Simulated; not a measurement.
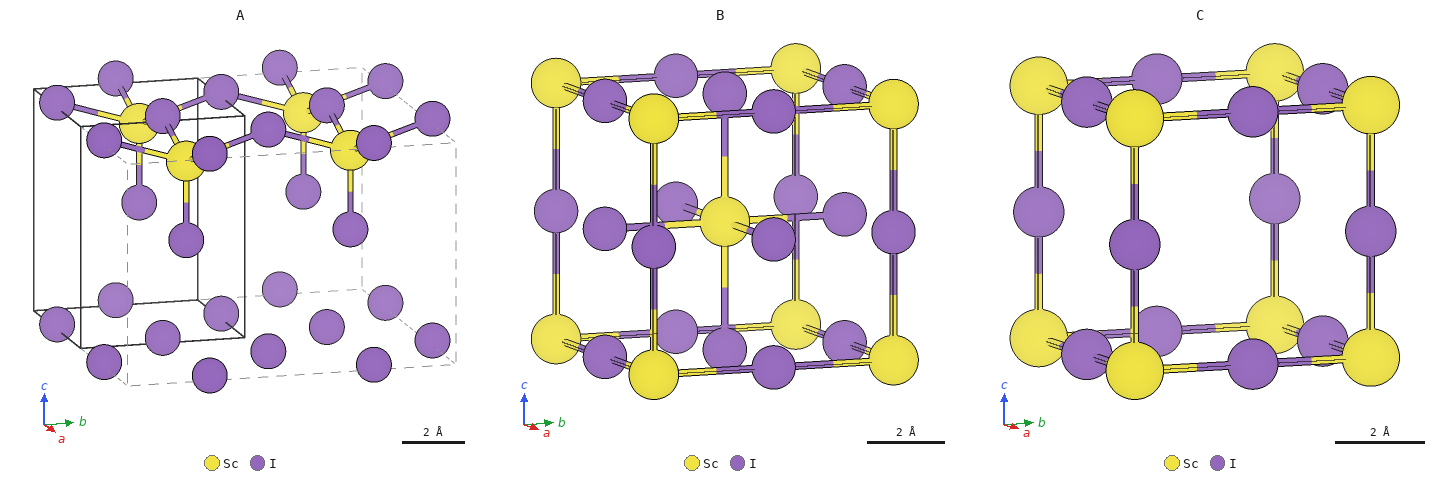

Three structures of ScI₃, each relaxed to rest (conventional cells in solid outline, small ones repeated, each panel with its own scale). Method: DFT PBE, scalar-relativistic, plane waves, PAW, without spin polarisation.

What are the structures shown?

Answer. A: 4 atoms a cell on a primitive tetragonal lattice, P4mm; B: 8 atoms a cell on a body-centred cubic lattice, Im-3m; C: ReO₃ type, Pm-3m.

Rank them by energy, lowest first.

Answer. A, then C (+9 meV/atom) and B (+1070 meV/atom), energies at zero smearing.

Collect the results in a table.

Answer.
| panel | structure | E − E(lowest) (meV/atom) | volume (Å³/atom) | gap (eV) |
| --- | --- | --- | --- | --- |
| A | P4mm | 0 | 56.4 | 1.19 |
| C | Pm-3m | 9 | 48.0 | 1.14 |
| B | Im-3m | 1070 | 38.8 | metal |

Some of these may be structure types tried for this composition rather than known phases, and the most stable form need not be among them. Gaps are taken on the k-mesh, the band path or extra points of each run.

Wall time of the runs with 4 atoms in the input: PBE single point, 61 s; PBE cell relaxation (2 runs), 78 s to 2.8 min each. They ran on one thread of Arm Neoverse V2. The times give a sense of scale, and aren't a controlled comparison. The hosts were shared, and the program was a development build.
